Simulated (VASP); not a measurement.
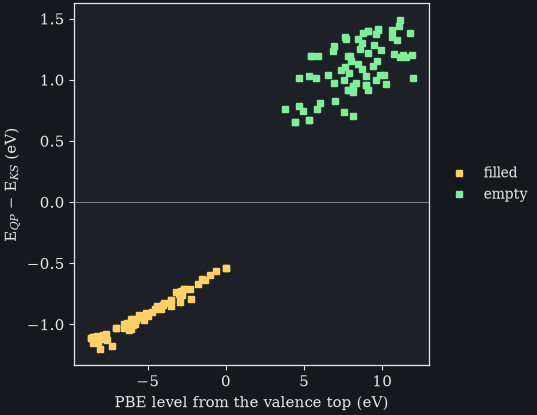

Quasiparticle corrections against the Kohn-Sham levels, at the k points for which they were computed.

Calculation on C, space group I4_1/amd (No. 141), 2 atoms in the cell, diamond type, epitaxial (xy) strain −3.0%; a = 2.49 Å, b = 2.49 Å, c = 2.44 Å, α = 60.62°, β = 60.62°, γ = 58.76°.

Level of theory: G0W0 (first step of an eigenvalue-self-consistent GW0 run) on PBE, plane waves, PAW, 6×6×6 k mesh, 500 eV cutoff, Gaussian smearing of 0.01 eV; code VASP.

**What are the Kohn-Sham and quasiparticle gaps on the mesh?**

The gap on the mesh goes from 3.80 eV in PBE to 5.11 eV, an opening of 1.30 eV before rounding.

**Would a rigid shift of the empty bands (a scissor) do within 3 eV of the edges?**

A rigid shift does poorly: within 3 eV of the edges the corrections spread by 0.3 eV among the filled and 0.5 eV among the empty levels.

**How is the correction shared between the two band edges?**

The valence top moves by −0.54 eV and the conduction bottom by +0.76 eV.

These values hold for 44 empty bands and a screening cutoff of 150 eV on this mesh, not for the basis limit.

Time and hardware: the VASP run behind this (2 atoms in its input) needed 2.9 min (wall time) on one MPI rank of Intel Xeon Platinum 8488C. Command: `mpirun -np 1 vasp_std`. The host was shared with other jobs.
